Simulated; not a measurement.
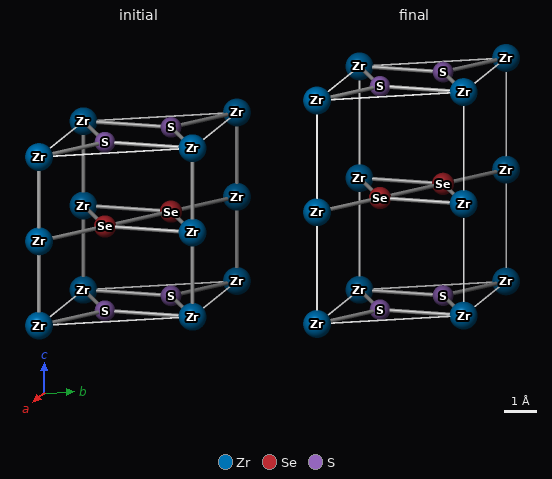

The structure of crystalline ZrSeS (a generated structure, set up in P6/mmm) before (left) and after (right) a relaxation, at one scale.

Style: ball-and-stick. Shown: the cell of the calculation, slightly off an axis.

Level of theory: DFT PBE, scalar-relativistic, plane waves, PAW. Settings: plane-wave cutoff 420 eV; k-point mesh 12 × 12 × 8; occupations gaussian; smearing width 0.1 eV; no spin polarisation; cell and atoms relaxed; force threshold 0.01 eV/Å; at most 80 steps.

**Summarise the run.**

No atom moves by more than 0.005 Å relative to the cell. The volume changes by +21.0 %, with a = b 4.982 → 4.759 Å (−4.5 %), c 5.471 → 7.254 Å (+32.6 %). Near-neighbour distances that change, for instance: S–Se 2.735 → 3.627 Å, Zr–Zr 2.735 → 3.627 Å, Se–Zr 2.876 → 2.747 Å, S–Zr 2.876 → 2.747 Å. The space group stays P6/mmm (No. 191). Over 17 accepted moves (19 points after the start) the energy falls by 111 meV per atom. All forces vanish by symmetry, so only the cell relaxes. The pressure goes from 0.25 to 0.00 GPa. At 2 points the geometry stayed and the basis and grid were re-selected for the new cell (energy shift of 8.5 meV per atom at most each time). The run took 12 min on 1 thread of Intel(R) Xeon(R) Platinum 8259CL CPU @ 2.50GHz (Skylake/Cascade Lake), on a shared host, peak memory 0.75 GiB.

Limits of the set-up: without a dispersion correction the spacing of layers or molecules that only dispersion holds together is unreliable.
